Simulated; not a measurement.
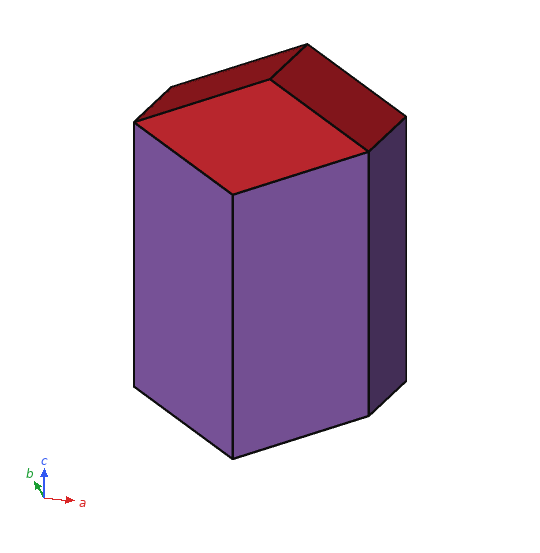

BFDH (Bravais–Friedel–Donnay–Harker) growth shape, computed from the cell and space group alone: each face lies at a distance from the centre proportional to 1/d(hkl), with d taken for the first order that the space group does not extinguish. It ignores bonding, solvent and kinetics. Faces of one form share a colour. Cell of Ge: space group R32 (No. 155), a = 9.783 Å, b = 9.783 Å, c = 3.642 Å, α = 90.00°, β = 90.00°, γ = 120.00°. Origin: the geometry relaxed with DFT PBE, scalar-relativistic, plane waves, PAW; the starting structure was generated, so it need not be a known form of this composition. Forms under 0.4 % of the area are left out. Forms are taken in the Laue class: a face and its opposite count as one form.

**Index the forms that can be seen.**

purple: {110} (d = 4.89 Å, 69 % of the area); red: {101} (d = 3.35 Å, 31 % of the area).

Time and hardware: the PBE cell relaxation behind this (4 atoms in its input) took 4.5 min of wall time on one thread of Arm Neoverse V1, with a peak memory of 0.71 GiB. The host was shared, and the program was a development build.
